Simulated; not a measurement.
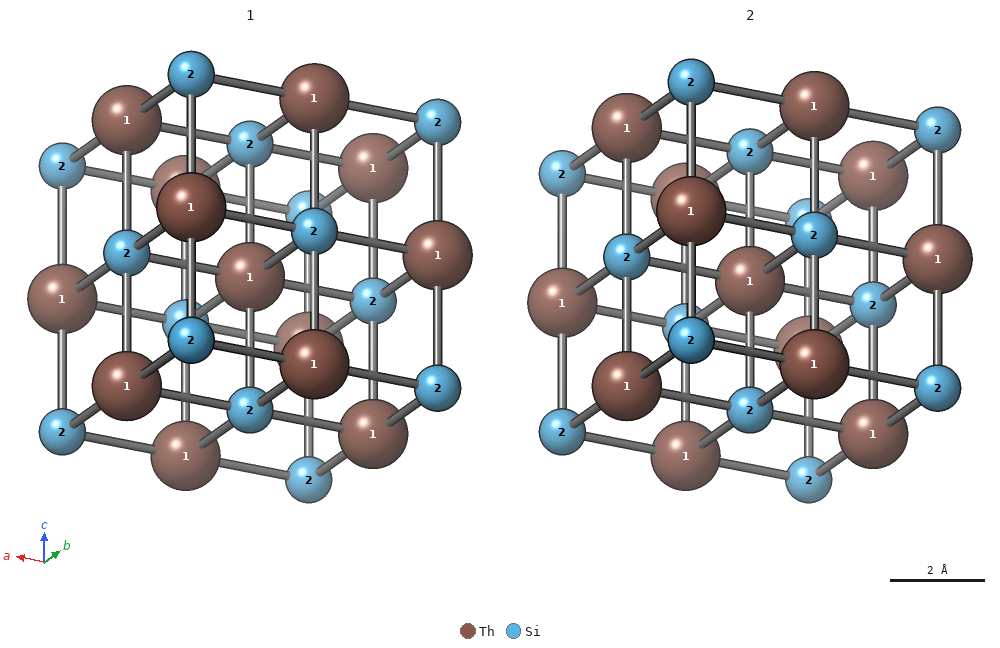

Two geometries of crystalline ThSi (built on the rocksalt type): one is the relaxed structure, the other was perturbed away from it. A ball-and-stick model of the conventional cell (4 times the calculation's cell), seen from a free direction. Lengths and directions refer to the drawn axes.

The calculation used an electronic-structure code, DFT PBEsol, scalar-relativistic, plane waves, PAW. Set-up: plane-wave cutoff 420 eV; k-point mesh 10 × 10 × 10; occupations gaussian; smearing width 0.05 eV; no spin polarisation.

**Which is the distorted one, and what does the distortion cost?**

Structure 1 is the perturbed one. The cell is strained by +3.0 % along c and none across it (volume +3.0 %), the atoms keeping their fractional coordinates. No relaxation follows. The energy rises by 15.1 meV per atom. Pressure: 0.0 GPa before, −2.5 GPa after. The principal stresses (compression positive) are −5.7 GPa along c and −0.9 GPa across it. All forces vanish by symmetry. Some distances before and after: Si–Th 2.984 → 2.984 to 3.073 Å. The space group (tolerance 0.01 Å) goes from Fm-3m (No. 225) to I4/mmm (No. 139).

Time and hardware: of two timed runs behind this (PBEsol single point; inputs of 2 atoms), the shorter took 0.67 s of wall time and the longer 0.95 s, on 4 threads (processor not recorded). The program was a development build.
